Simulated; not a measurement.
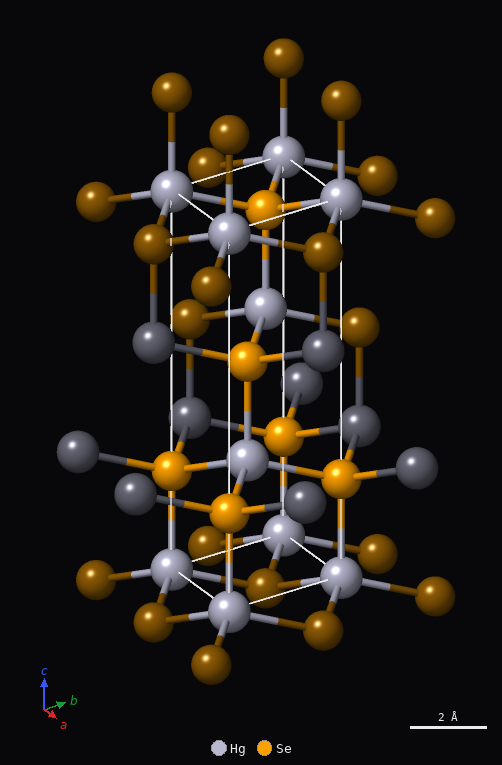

View slightly off an axis, drawn as a ball-and-stick model. The frame is the conventional unit cell; atoms at its boundary are shown with their periodic copies. Bonded atoms from the next cells complete the picture, in fainter colours.

HgSe, space group R3m (No. 160), a = 4.549 Å, b = 4.549 Å, c = 10.340 Å, α = 90.00°, β = 90.00°, γ = 120.00°. It goes back to a structure type filled with these elements by a generator (whether the compound takes this form wasn't checked). The cell was then strained or its atoms displaced on purpose. A calculation with the program used it as input.

This one geometry was computed with an electronic-structure code (DFT, plane waves, PAW) at four levels of theory: HSE06, PBE, r2SCAN and r2SCAN with spin-orbit coupling. It was relaxed with r2SCAN and then strained.

Question: Which level gives the highest pressure at this volume, and what does that say about its equilibrium volume?

Answer: Highest: PBE (-0.4 GPa), which points to the largest equilibrium volume. Lowest, with the smallest volume: HSE06 (-2.2 GPa), r2SCAN (-2.1 GPa) and r2SCAN with spin-orbit coupling (-2.5 GPa). Levels within 0.5 GPa of each other can't be told apart.

Question: How does the band gap change with the level of theory?

Answer: PBE: a gap of 0.07 eV, indirect; r2SCAN: a gap of 0.07 eV, indirect; r2SCAN with spin-orbit coupling: a gap of 0.08 eV, indirect; HSE06: a gap of 0.12 eV, indirect.

Question: Collect the results in a table.

Answer:
| level | cutoff (eV) | k-mesh of the run's cell | gap (eV) | pressure (GPa) |
| --- | --- | --- | --- | --- |
| HSE06 | 420 | 6×6×6 | 0.12 | -2.2 |
| PBE | 420 | 8×8×8 | 0.07 | -0.4 |
| r2SCAN | 500 | 8×8×8 | 0.07 | -2.1 |
| r2SCAN with spin-orbit coupling | 500 | 8×8×8 | 0.08 | -2.5 |

Gaps are taken on the k-mesh or band path of each run.

Cost: 4 timed runs behind this (inputs of 2 atoms) needed 3.1 to 33 s of wall time each, on 2 threads of AMD EPYC 7R13 (Zen 3), plus one NVIDIA H100 GPU for 2 of the runs. Among them: PBE single point, 3.1 s on 2 threads; r2SCAN single point, 7.2 s on 2 threads; HSE06 single point, 33 s on one NVIDIA H100 GPU, with 2 threads. Each time covers all that its run computed. The hosts were shared, so the times are rough. The program was a development build.
